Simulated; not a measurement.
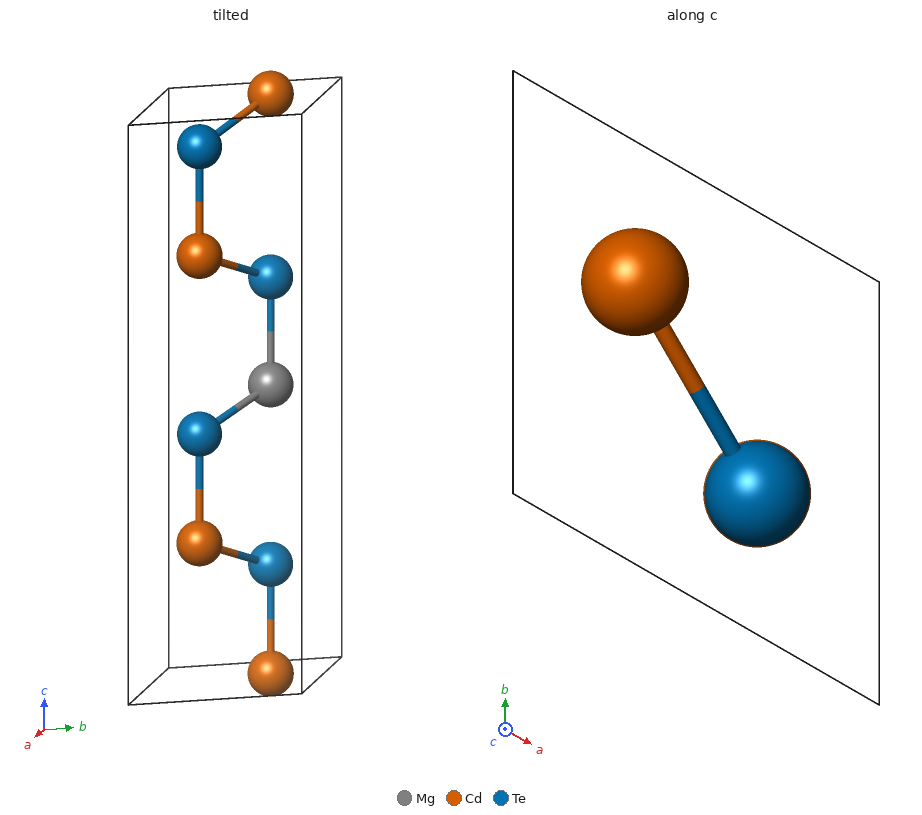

An orthographic ball-and-stick view of the structure, slightly off an axis and along the c axis. Lines trace the edges of the conventional unit cell. Cell: a = 4.66 Å, b = 4.66 Å, c = 15.24 Å, α = 90.00°, β = 90.00°, γ = 120.00°.

The structure comes from a structure type filled with these elements by a generator (whether the compound takes this form wasn't checked). Earlier steps of the study, as a rule a relaxation of our own, may have changed the cell and positions, so they can lie some per cent off the listed ones. An electronic-structure calculation with the program was run on it.

Q: In words:

A: It has the composition MgCd3Te4. The space group is P3m1 (No. 156); the lattice is primitive hexagonal. In the cell are 1 Mg, 3 Cd, 4 Te, which makes 1 formula unit. The coordination shell of Mg holds four Te in a tetrahedral arrangement at about 2.8 Å. Cd bonds to four Te in a tetrahedral arrangement at about 2.9 Å. Counting contacts within bonding distance, the coordination numbers are Te 4. The bonds build a three-dimensional framework.

Setup: unnamed code, DFT PBE, scalar-relativistic, plane waves, PAW; wavefunction cutoff 420 eV, 6×6×2 k-mesh, Gaussian smearing of 0.02 eV, no spin polarisation.

Q: What is the electronic character?

A: A semiconductor at this level, with a gap of 0.90 eV, direct.

Q: How are the electrons shared out in a Bader analysis?

A: Mg +1.54 e; Cd +0.53 e; Te -1.28 to -0.53 e.

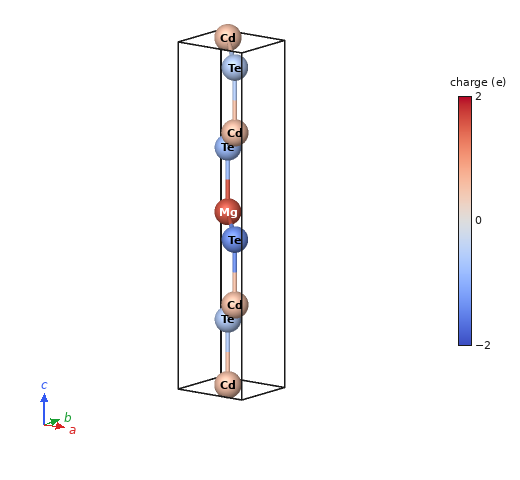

The atoms coloured by those charges. The run's cell of 8 atoms is drawn.

Q: Do the forces and the stress vanish for this geometry?

A: Yes. All forces vanish to within 0.01 eV/Å. The pressure is 0.0 GPa, close to zero.

Run time: the PBE single point behind this (8 atoms in its input) took 59 s of wall time on 4 threads of Intel Xeon Platinum 8488C (Sapphire Rapids), with a peak memory of 2 GiB. Launch command: `dft run input.yaml --threads 4 --pin off --max-ram 8192MiB --backend cpu --events-out ev --progress --plain --runs-dir out`. The host was shared, so the time is rough. The program was a development build.
